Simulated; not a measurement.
# Honeycomb SbBi monolayer in a perpendicular field

Aim: how the honeycomb SbBi monolayer screens a field along its normal, and what the field does to its bands. A positive field points along +c.

Calculated with an electronic-structure code; plane-wave DFT, PBE-D3(BJ), built-in PAW (set soft_1); PAW set soft_1.

## (1) The structure

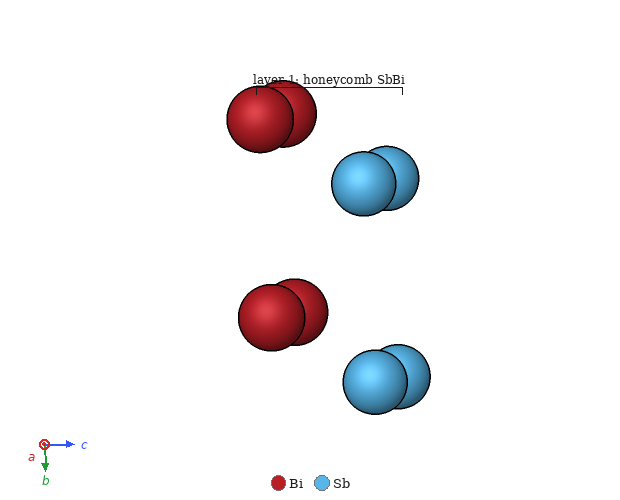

Start, viewed from the side, with the c axis across the page; bismuth red, antimony blue. 2×2×1 cells are drawn.

The cell holds 2 atoms: 1 Bi and 1 Sb. Cell: a = 4.240 Å, b = 4.240 Å, c = 34.390 Å, α = 90.0°, β = 90.0°, γ = 120.0°. Vacuum lies along c.

## (2) Relaxing the slab

The starting cell is a guess, so the in-plane lattice and the atoms are relaxed first, with the slab cut off from its images along the normal.

The input, input.yaml:

```yaml
crystal:
  lattice:
    - [4.24, 0.0, 0.0]
    - [-2.12, 3.671947712, 0.0]
    - [0.0, 0.0, 34.3900000011]
  atoms:
    - { symbol: Bi, position: [0.6666666667, 0.3333333333, 0.4754289037] }
    - { symbol: Sb, position: [0.3333333333, 0.6666666667, 0.5245710963] }
  periodic: [true, true, false]
kpoints:
  mp_grid: { grid: [12, 12, 1] }
hamiltonian:
  xc: pbe
  dispersion: d3bj
  pseudopotentials: { kind: paw, paw: { folder: soft_1 } }
scf:
  occupations: { method: fermi_dirac, width: 0.05 }
  convergence: { dr2_threshold: 1.0e-09 }
relax:
  f_tol: 0.004
  max_steps: 90
  cell: {}
output:
  write_potential: true
  write_density: true
  volumetric_format: npy
```

The run is started by

```console
$ dft run input.yaml --threads 2 --pin off --max-ram 3072MiB --backend cpu --events-out ev --progress --plain --runs-dir out
```

Numbers of over 12 decimals in the logs are rounded to 6 here.

The log of the run:

```text
Warning: relax.cell: scf.convergence.dr2_threshold = 1e-9 eV is looser than the 1.46352778893e-10 eV advised for a relaxation that steers and ends on the stress (1e-10 eV for each atom of the cell: 2, times the square of relax.cell.stress_2d_tol = 0.05 N/m over 11.7 Å (the atoms' height at the walk's start and 5 Å past either face), 4.277e-2 GPa, over a crystal's default 0.05). What an SCF threshold leaves in a stress goes as its square root, and in the free energy as the threshold itself, and one threshold admits the most on a small cell: [figures from the program's tests cut] Set scf.convergence.dr2_threshold to 1.46352778893e-10 eV or tighter. [rest of the remark cut]
Engine: dft, aarch64-unknown-linux-gnu
Pseudopotentials: kind: paw
Pseudopotential: Bi, paw, valence charge 15, recommended cutoff 420 eV (normal), soft_1/Bi.paw
Pseudopotential: Sb, paw, valence charge 15, recommended cutoff 420 eV (normal), soft_1/Sb.paw
Functional definition: PBE
  parameter kappa = 0.804
  parameter beta = 0.066725
  exchange = pbe_x(kappa = kappa, mu = beta*pi^2/3)
  correlation = pbe_c(beta = beta)
Crystal: 2 atoms, lattice volume = 535.420 Å³
Basis set: ecut = 420 eV, 10453 PW (Γ), exchange–correlation on 60×60×480 points (8 copies of the dense FFT grid, shifted against one another)
Bands: 19, of which v1, the nominal top of the filled ones, is band 15 counted from 1 (14 counted from 0)
Symmetry: 6 space group operations
Space group: P3m1 (ITA 156), of the structure as read, at distance tolerance 8.1e-5 Å
k-points: 19 of 144 (time reversal used)
Non-local potential: Bi, projectors of the file, l = 0: 2, l = 1: 2, l = 2: 2, l = 3: 1
Non-local potential: Sb, projectors of the file, l = 0: 2, l = 1: 2, l = 2: 2, l = 3: 1
PAW form: soft (Blöchl's): semilocal exchange-correlation on the pseudo side does not see the compensation charge
PAW one-centre angular grid: Bi, 590 points (default); XC on 64 Gauss nodes
PAW one-centre angular grid: Sb, 590 points (default); XC on 64 Gauss nodes
Initial density: superposition of atomic densities (neutral atoms: chi_scale 0, normalization atom)
Initial wavefunctions: pseudopotential atomic-orbital guess
Functional: x = pbe(κ = 0.804, μ = 0.219515), c = pbe(β = 0.066725)
iter 1 solved again at ethr=1.78e-3 eV; its pass at ethr=3.10e-3 eV (dr2=5.35e-1 eV) is discarded
SCF iter   1: F=—  HF=-18884.119735 eV  |F-HF|=—  |Δ(HF+E_count)|=         —  Δρ=6.47e-3  dr2=5.48e-1  ethr=1.78e-3  ⟨swp⟩=1.3  Hψ=3536  notcnv=0
preconditioner: auto → Resta (q_TF=auto, 1.688 Å⁻¹)  ε∞=1.4  [insulator: Δε(μ)=1.058 eV  Ē_g=7.793 eV  σ=0.050 eV  W_gap=1.00  n_scr=18 (ndim 8)  ℏωp=5.0 eV  f_vac=0.807  D(μ)=0.00/eV (n_scr^D=0)  ε∞_Penn≈1.4  vacuum switching on, ρ_ref=4.4e-3 e/Å³]
SCF iter   2: F=—  HF=-18884.238397 eV  |F-HF|=—  |Δ(HF+E_count)|=   1.19e-1  Δρ=5.75e-3  dr2=1.90e0  ethr=1.78e-3  ⟨swp⟩=5.1  Hψ=1163  notcnv=0  recentre
SCF iter   3: F=—  HF=-18884.077476 eV  |F-HF|=—  |Δ(HF+E_count)|=   1.61e-1  Δρ=4.39e-3  dr2=2.69e-1  ethr=1.78e-3  ⟨swp⟩=4.5  Hψ=832  notcnv=0
SCF iter   4: F=—  HF=-18884.050893 eV  |F-HF|=—  |Δ(HF+E_count)|=   2.66e-2  Δρ=2.46e-3  dr2=3.33e-2  ethr=8.96e-4  ⟨swp⟩=2.5  Hψ=643  notcnv=0
SCF iter   5: F=—  HF=-18884.048289 eV  |F-HF|=—  |Δ(HF+E_count)|=   2.60e-3  Δρ=3.79e-4  dr2=1.49e-3  ethr=1.11e-4  ⟨swp⟩=4.0  Hψ=738  notcnv=0
SCF iter   6: F=—  HF=-18884.048113 eV  |F-HF|=—  |Δ(HF+E_count)|=   1.77e-4  Δρ=1.48e-4  dr2=8.44e-5  ethr=4.98e-6  ⟨swp⟩=2.8  Hψ=548  notcnv=0
SCF iter   7: F=—  HF=-18884.048148 eV  |F-HF|=—  |Δ(HF+E_count)|=   3.51e-5  Δρ=4.34e-5  dr2=8.06e-6  ethr=2.81e-7  ⟨swp⟩=3.2  Hψ=646  notcnv=0
SCF iter   8: F=—  HF=-18884.048145 eV  |F-HF|=—  |Δ(HF+E_count)|=   2.73e-6  Δρ=8.60e-6  dr2=4.90e-7  ethr=2.69e-8  ⟨swp⟩=2.9  Hψ=621  notcnv=0
SCF iter   9: F=—  HF=-18884.048065 eV  |F-HF|=—  |Δ(HF+E_count)|=   8.02e-5  Δρ=1.80e-6  dr2=2.13e-8  ethr=1.63e-9  ⟨swp⟩=3.3  Hψ=668  notcnv=0
SCF iter  10: F=—  HF=-18884.048065 eV  |F-HF|=—  |Δ(HF+E_count)|=   1.95e-8  Δρ=4.13e-7  dr2=2.01e-9  ethr=7.11e-11  ⟨swp⟩=3.3  Hψ=761  notcnv=0
SCF iter  11: F=-18884.048065 eV  HF=-18884.048065 eV  |F-HF|=6.91e-10  |Δ(HF+E_count)|=  9.31e-10  Δρ=2.49e-7  dr2=7.68e-10  ethr=3.33e-12  ⟨swp⟩=11.6  Hψ=2652  notcnv=0
SCF 1 converged in 11 iterations: F = -18884.048065 eV  dr2 = 7.68e-10
  greatest PAW one-centre occupation: 0.996 electrons in one spin orbital (limit 2), on the Sb atom at site 1 (counted from 0), in its partial waves of l = 2
relax step   1: F+E_penalty+E_count = -18884.04806478 eV  Δ(F+E_penalty+E_count) = +0.000e0 eV  max|allowed force component| = 1.127e-1 eV/Å  Δτ_max = 0.0000 Å  P = -0.594 N/m  Ω = 535.420 Å³  fix = [c, alpha, beta]  reactions: c -0.000 N/m  (11 SCF iters, accepted)
Crystal: 2 atoms, lattice volume = 529.007 Å³
Basis set: ecut = 420 eV, 10273 PW (Γ), exchange–correlation on 60×60×480 points (8 copies of the dense FFT grid, shifted against one another)
Initial density: handed on by an earlier stage of this run
Initial wavefunctions: those handed on with the density
iter 1 solved again at ethr=1.71e-6 eV; its pass at ethr=3.10e-3 eV (dr2=5.14e-4 eV) is discarded
SCF iter   1: F=—  HF=-18884.052240 eV  |F-HF|=—  |Δ(HF+E_count)|=         —  Δρ=2.38e-4  dr2=4.77e-4  ethr=1.71e-6  ⟨swp⟩=3.4  Hψ=2948  notcnv=0
preconditioner: auto → Resta (q_TF=auto, 1.691 Å⁻¹)  ε∞=1.4  [insulator: Δε(μ)=1.004 eV  Ē_g=7.926 eV  σ=0.050 eV  W_gap=1.00  n_scr=18 (ndim 8)  ℏωp=5.1 eV  f_vac=0.816  D(μ)=0.00/eV (n_scr^D=0)  ε∞_Penn≈1.4  vacuum switching on, ρ_ref=4.6e-3 e/Å³]
SCF iter   2: F=—  HF=-18884.052151 eV  |F-HF|=—  |Δ(HF+E_count)|=   8.85e-5  Δρ=1.25e-4  dr2=1.72e-4  ethr=1.59e-6  ⟨swp⟩=3.0  Hψ=702  notcnv=0
SCF iter   3: F=—  HF=-18884.052231 eV  |F-HF|=—  |Δ(HF+E_count)|=   8.01e-5  Δρ=1.21e-4  dr2=9.25e-4  ethr=5.73e-7  ⟨swp⟩=3.4  Hψ=681  notcnv=0  recentre
SCF iter   4: F=—  HF=-18884.052140 eV  |F-HF|=—  |Δ(HF+E_count)|=   9.06e-5  Δρ=3.49e-5  dr2=1.26e-5  ethr=5.73e-7  ⟨swp⟩=3.1  Hψ=537  notcnv=0
SCF iter   5: F=—  HF=-18884.052139 eV  |F-HF|=—  |Δ(HF+E_count)|=   1.24e-6  Δρ=7.12e-6  dr2=2.36e-7  ethr=4.20e-8  ⟨swp⟩=2.5  Hψ=503  notcnv=0
SCF iter   6: F=—  HF=-18884.052064 eV  |F-HF|=—  |Δ(HF+E_count)|=   7.47e-5  Δρ=2.15e-6  dr2=2.15e-8  ethr=7.88e-10  ⟨swp⟩=3.2  Hψ=788  notcnv=0
SCF iter   7: F=—  HF=-18884.052064 eV  |F-HF|=—  |Δ(HF+E_count)|=   5.69e-9  Δρ=5.31e-7  dr2=1.29e-9  ethr=7.18e-11  ⟨swp⟩=2.6  Hψ=699  notcnv=0
SCF iter   8: F=-18884.052064 eV  HF=-18884.052064 eV  |F-HF|=2.87e-10  |Δ(HF+E_count)|=   1.53e-9  Δρ=1.06e-7  dr2=5.89e-11  ethr=3.33e-12  ⟨swp⟩=11.3  Hψ=2501  notcnv=0
SCF 2 converged in 8 iterations: F = -18884.052064 eV  dr2 = 5.89e-11
relax step   2: F+E_penalty+E_count = -18884.05206449 eV  Δ(F+E_penalty+E_count) = -4.000e-3 eV  max|allowed force component| = 1.601e-1 eV/Å  Δτ_max = 0.0118 Å  P = -0.163 N/m  Ω = 529.007 Å³  energy of the carried Pulay correction = +7.265e-5 eV  fix = [c, alpha, beta]  reactions: c -0.000 N/m  (8 SCF iters, accepted)
Crystal: 2 atoms, lattice volume = 522.445 Å³
Basis set: ecut = 420 eV, 10069 PW (Γ), exchange–correlation on 60×60×480 points (8 copies of the dense FFT grid, shifted against one another)
iter 1 solved again at ethr=2.26e-6 eV; its pass at ethr=3.10e-3 eV (dr2=6.79e-4 eV) is discarded
SCF iter   1: F=—  HF=-18884.056223 eV  |F-HF|=—  |Δ(HF+E_count)|=         —  Δρ=2.45e-4  dr2=6.97e-4  ethr=2.26e-6  ⟨swp⟩=3.2  Hψ=2989  notcnv=0
preconditioner: auto → Resta (q_TF=auto, 1.695 Å⁻¹)  ε∞=1.4  [insulator: Δε(μ)=1.017 eV  Ē_g=7.809 eV  σ=0.050 eV  W_gap=1.00  n_scr=18 (ndim 8)  ℏωp=5.1 eV  f_vac=0.814  D(μ)=0.00/eV (n_scr^D=0)  ε∞_Penn≈1.4  vacuum switching on, ρ_ref=4.4e-3 e/Å³]
SCF iter   2: F=—  HF=-18884.056013 eV  |F-HF|=—  |Δ(HF+E_count)|=   2.10e-4  Δρ=1.33e-4  dr2=1.25e-4  ethr=2.26e-6  ⟨swp⟩=3.1  Hψ=723  notcnv=0
SCF iter   3: F=—  HF=-18884.056049 eV  |F-HF|=—  |Δ(HF+E_count)|=   3.56e-5  Δρ=1.03e-4  dr2=5.26e-4  ethr=4.15e-7  ⟨swp⟩=3.4  Hψ=712  notcnv=0  recentre
SCF iter   4: F=—  HF=-18884.056002 eV  |F-HF|=—  |Δ(HF+E_count)|=   4.66e-5  Δρ=5.78e-5  dr2=2.69e-5  ethr=4.15e-7  ⟨swp⟩=2.2  Hψ=429  notcnv=0
SCF iter   5: F=—  HF=-18884.056003 eV  |F-HF|=—  |Δ(HF+E_count)|=   1.48e-6  Δρ=6.80e-6  dr2=2.20e-7  ethr=8.97e-8  ⟨swp⟩=2.1  Hψ=434  notcnv=0
SCF iter   6: F=—  HF=-18884.055927 eV  |F-HF|=—  |Δ(HF+E_count)|=   7.61e-5  Δρ=1.50e-6  dr2=1.82e-8  ethr=7.32e-10  ⟨swp⟩=3.3  Hψ=802  notcnv=0
SCF iter   7: F=-18884.055927 eV  HF=-18884.055927 eV  |F-HF|=3.89e-10  |Δ(HF+E_count)|=  2.66e-10  Δρ=3.93e-7  dr2=6.96e-10  ethr=3.33e-12  ⟨swp⟩=10.2  Hψ=3077  notcnv=0
SCF 3 converged in 7 iterations: F = -18884.055927 eV  dr2 = 6.96e-10
relax step   3: F+E_penalty+E_count = -18884.05592723 eV  Δ(F+E_penalty+E_count) = -3.863e-3 eV  max|allowed force component| = 2.965e-2 eV/Å  Δτ_max = 0.0130 Å  P = -0.058 N/m  Ω = 522.445 Å³  energy of the carried Pulay correction = +1.479e-4 eV  fix = [c, alpha, beta]  reactions: c -0.000 N/m  (7 SCF iters, accepted)
[...]
relax step   4: F+E_penalty+E_count = -18884.05619500 eV  Δ(F+E_penalty+E_count) = -2.678e-4 eV  max|allowed force component| = 2.681e-5 eV/Å  Δτ_max = 0.0037 Å  P = +0.003 N/m  Ω = 519.928 Å³  energy of the carried Pulay correction = +1.770e-4 eV  fix = [c, alpha, beta]  reactions: c +0.000 N/m  (7 SCF iters, accepted)
Initial wavefunctions: pseudopotential atomic-orbital guess (no wavefunctions were taken with the density)
iter 1 solved again at ethr=1.26e-6 eV; its pass at ethr=3.10e-3 eV (dr2=3.77e-4 eV) is discarded
SCF iter   1: F=—  HF=-18884.056100 eV  |F-HF|=—  |Δ(HF+E_count)|=         —  Δρ=1.01e-5  dr2=2.14e-7  ethr=1.26e-6  ⟨swp⟩=4.9  Hψ=4202  notcnv=0
eigensolver tolerance schedule: the retry pair's looser diagonalisation over-reported the residual by 1756.79 of it (diagonalisation noise at 2.47 of the residual, at the tolerance the schedule requests for it); recorded, not acted on — ethr = c·dr2/N_el stays at c = 1.0e-1
preconditioner: auto → Resta (q_TF=auto, 1.696 Å⁻¹)  ε∞=1.4  [insulator: Δε(μ)=1.003 eV  Ē_g=7.806 eV  σ=0.050 eV  W_gap=1.00  n_scr=18 (ndim 8)  ℏωp=5.1 eV  f_vac=0.815  D(μ)=0.00/eV (n_scr^D=0)  ε∞_Penn≈1.4  vacuum switching on, ρ_ref=4.4e-3 e/Å³]
SCF iter   2: F=—  HF=-18884.056024 eV  |F-HF|=—  |Δ(HF+E_count)|=   7.63e-5  Δρ=5.20e-6  dr2=7.87e-8  ethr=7.14e-10  ⟨swp⟩=5.2  Hψ=1167  notcnv=0
SCF iter   3: F=—  HF=-18884.056024 eV  |F-HF|=—  |Δ(HF+E_count)|=   1.78e-9  Δρ=2.69e-6  dr2=1.29e-7  ethr=2.62e-10  ⟨swp⟩=3.3  Hψ=787  notcnv=0
SCF iter   4: F=—  HF=-18884.056024 eV  |F-HF|=—  |Δ(HF+E_count)|=   1.48e-8  Δρ=2.06e-6  dr2=2.28e-7  ethr=2.62e-10  ⟨swp⟩=3.2  Hψ=650  notcnv=0
SCF iter   5: F=—  HF=-18884.056024 eV  |F-HF|=—  |Δ(HF+E_count)|=   1.98e-8  Δρ=6.47e-7  dr2=6.39e-9  ethr=2.62e-10  ⟨swp⟩=1.9  Hψ=401  notcnv=0
SCF iter   6: F=-18884.056024 eV  HF=-18884.056024 eV  |F-HF|=1.24e-10  |Δ(HF+E_count)|=  6.26e-10  Δρ=1.50e-7  dr2=1.81e-10  ethr=3.33e-12  ⟨swp⟩=13.9  Hψ=3370  notcnv=0
SCF 5 converged in 6 iterations: F = -18884.056024 eV  dr2 = 1.81e-10
relax step   5: F+E_penalty+E_count = -18884.05602399 eV  Δ(F+E_penalty+E_count) = +1.710e-4 eV  max|allowed force component| = 5.785e-5 eV/Å  Δτ_max = 0.0000 Å  P = +0.002 N/m  Ω = 519.928 Å³  fix = [c, alpha, beta]  reactions: c +0.000 N/m  stress off target by 2.18e-3 N/m on what of the cell is left free  SCF on the basis re-selected at this cell (its energy is not comparable with the rows above)  (6 SCF iters)
basis re-selected at this cell: Δ(F+E_penalty+E_count) = +1.710e-4 eV, ΔP = -0.000 N/m vs the last step (what re-selecting the basis moved, of the pressure what is left beyond the Pulay correction that the steps carried, after the strain that the cell walked since its last selection, with what the two solves' SCF thresholds leave and, on support functions, any second-order correction that the steps lacked; it is no m [...]
SCF converged after 6 iterations
Free energy (F): -18884.056024 eV
Harris-Foulkes:  -18884.056024 eV  (|F-HF|=1.24e-10)
Internal energy: -18884.056021 eV  (E = F + TS)
E sigma→0 (E₀):  -18884.056022 eV
Entropy (-TS):   -0.000003 eV (-0.002 meV/atom)
Fermi energy:    -3.882201 eV
--- Per-component energies (eV) ---
  E_band       = -690.179422
  E_kinetic    = 416.029910
  E_local      = -43225.684322  (includes V_loc(G=0)·N_el)
  E_nonlocal   = 797.578630
  E_hartree    = 21096.919453
  E_xc         = -249.043105
  E_vxc        = -219.886670  (∫ρ·V_xc dr)
  E_paw        = -15207.201304  (= ΣΔE_a)
  E_vpaw       = -652.056112  (= ΣTr[D̂ρ^β])
  E_aug_tail   = 0.000354  (compensation charges beyond the density's cutoff)
  E_ewald      = 17487.804356
  E_disp       = -0.459993  (pairwise vdW)
  E_smearing   = -0.000003  (= −TS)
  E_closure    = -0.000000  (closes the sum)
  Σ components = -18884.056024   (vs F -18884.056024, Δ=0.00e0)
--- Forces (eV/Å), atoms counted from 1 ---
  atom   1  Bi     0.00000000    -0.00000000    -0.00005847
  atom   2  Sb    -0.00000000     0.00000000     0.00005723
  max |Σ_I F_I| component: 1.24e-6 eV/Å
--- 2D stress c σ (N/m, compression-positive) ---
        0.002180      -0.000000       0.000000
       -0.000000       0.002180      -0.000000
        0.000000      -0.000000       0.000000
  P = ½ c Tr σ = 0.0022 N/m
--- Band table (eV; the first three rows and the last of 19) ---
  k-point 0: bands = [... 11 lower, -11.7077, -5.2523, -4.3462, -4.3462, -3.3288, -1.6792, -1.6792, -0.6380]
  k-point 1: bands = [... 11 lower, -11.7120, -5.2231, -5.1293, -4.5131, -2.7505, -1.8624, -1.5336, -0.5312]
  k-point 2: bands = [... 11 lower, -11.7482, -6.1702, -5.1660, -4.8859, -2.9108, -1.5070, -1.2575, -0.2649]
  k-point 18: bands = [... 11 lower, -12.8880, -7.8353, -6.4780, -6.3326, -3.0910, -1.1581, -1.1524, 1.8667]
  the weakly bound empty levels are not read free of the cell's end (no_gap_told)
--- Relaxed structure (4 steps of the walk, 4 accepted, 1 SCFs on fresh bases) ---
  F+E_penalty+E_count = -18884.05602399 eV   max|allowed force component| = 5.785e-5 eV/Å   (the final SCF, on the basis selected at the relaxed cell)
  cell:  # Å, volume = 519.9280 Å³
    - [4.178209, 0, 0]
    - [-2.089105, 3.618435, 0]
    - [0, 0, 34.3900000011]
  atoms:
    - { symbol: Bi, position: [0.666667, 0.333333, 0.475286] }
    - { symbol: Sb, position: [0.333333, 0.666667, 0.524714] }
```

Elapsed: 37 s, on 2 threads of Arm Neoverse V2, shared host; peak memory 0.69 GiB.

Relaxation path:

```tsv
step	energy less that of the first step (eV)	largest force component (eV/Å)	volume (Å³)
1	0.0000	0.1127	535.42
2	-0.0040	0.1601	529.01
3	-0.0079	0.0296	522.44
4	-0.0081	0.0000	519.93
5*	-0.0080	0.0001	519.93
```

Relaxation steps marked * repeat the geometry before them on a plane-wave basis chosen anew for their cell, so energy and pressure can jump there.

The run keeps the 6 symmetry operations that it works with, so distortions that break them were not tested.

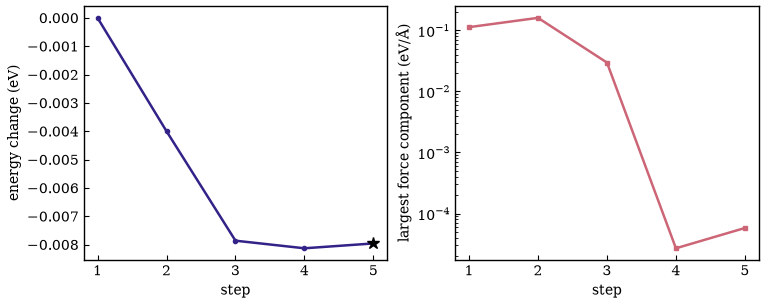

Energy and largest force along the relaxation. Stars mark steps on a basis chosen anew.

```tsv
cell as run	before	after	change
a (Å)	4.240	4.178	-1.5 %
b (Å)	4.240	4.178	-1.5 %
```

The relaxed structure:

```xyz
2
Lattice="4.1782 0.0000 0.0000 -2.0891 3.6184 0.0000 0.0000 0.0000 34.3900" Properties=species:S:1:pos:R:3
Bi    2.0891    1.2061   16.3451
Sb    0.0000    2.4123   18.0449
```

The lattice constant a goes from 4.240 to 4.178 Å.

(Continued in part 2 of 2.)

[Logs are printed without paths, hosts, clocks, repeated set-up lines and the standing remarks that a program may print on its own settings, such as how far it seeks lower states.]

[Hosts, paths, dates, database ids (printed as entryN), source tags and the programs' standing remarks are cut or masked in the printed files.]

[Maps of the electrostatic potential energy from the program leave out the sawtooth potential of an applied field or a dipole correction, so their vacuum need not be flat; planar profiles and work functions include it.]
